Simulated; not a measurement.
# GaCuSe₂: what the fields show

Input

```
crystal:
  lattice:
    - [-2.5759715, 2.5759715, 5.151943]
    - [2.5759715, -2.5759715, 5.151943]
    - [2.5759715, 2.5759715, -5.151943]
  atoms:
    - { symbol: Cu, position: [0.75, 0.25, 0.5] }
    - { symbol: Se, position: [0.5, 0.0, 0.5] }
    - { symbol: Cu, position: [0.0, 0.0, 0.0] }
    - { symbol: Se, position: [0.75, 0.75, 0.0] }
    - { symbol: Ga, position: [0.25, 0.75, 0.5] }
    - { symbol: Se, position: [0.0, 0.5, 0.5] }
    - { symbol: Ga, position: [0.5, 0.5, 0.0] }
    - { symbol: Se, position: [0.25, 0.25, 0.0] }
kpoints:
  mp_grid: { grid: [6, 6, 6] }
hamiltonian:
  xc: pbesol
scf:
  occupations: { method: fermi_dirac, width: 0.03 }
relax:
  f_tol: 0.01
  cell: {}
  max_steps: 120
output:
  write_density: true
  write_potential: true
  elf: true
  volumetric_format: npy
```

Command:

```sh
dft run input.yaml --threads 4 --pin off --max-ram 4608MiB --backend cpu --events-out ev --progress --plain --runs-dir out
```

Below, planes, directions and counts refer to the conventional cell (a = 5.20 Å, b = 5.20 Å, c = 10.49 Å, α = 90.00°, β = 90.00°, γ = 90.00°).

The fields are those of the run's last geometry, not of the input's.

Space group I4₁/amd; started from the I-III-VI2 or I-V-VI2 ordering on rocksalt lattice prototype, which need not be the ambient phase; computed without spin polarisation.

Method: DFT, PBEsol, plane waves, PAW.

Core electrons are frozen (PAW), and the valence fields are smoothed inside the atomic spheres.

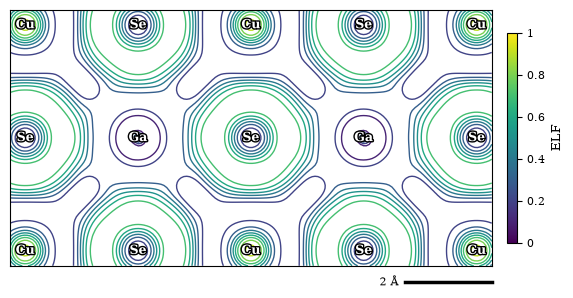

Figure 1. Electron localisation function on the (001) plane of the conventional cell.

Interpret the plot.

The section cuts through Se, Cu and Ga sites. Cu–Se (2.60 Å): the ELF is about 0.45 at the midpoint. Ga–Se (2.60 Å): the ELF is about 0.55 at the midpoint. The features right at Cu and Ga lie inside the PAW spheres, where the map follows smoothed inner orbitals and isn't to be read closely.

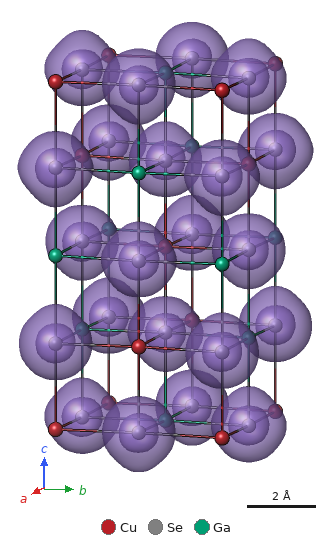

Figure 2. Isosurface of the ELF at 0.7 (purple), seen slightly off an axis. Only the valence region is drawn (cores and ρ < 0.01 e/Å³ removed). Sticks mark near contacts.

Where are the electrons localised?

The surface consists of eight regions wrapped around Se (the valence shell of each), counted in one cell of 16 atoms. Any copies at cell faces, edges or corners count once. Along the contacts the grid gives the following. Cu–Se (2.59 Å): the ELF is about 0.40 at the midpoint.

The PBEsol relaxation behind this (8 atoms in its input) took 9.4 s on 4 threads of AMD EPYC 9B45 (Zen 5), with a peak memory of 0.84 GiB. The host was shared with other jobs. The program was a development build.
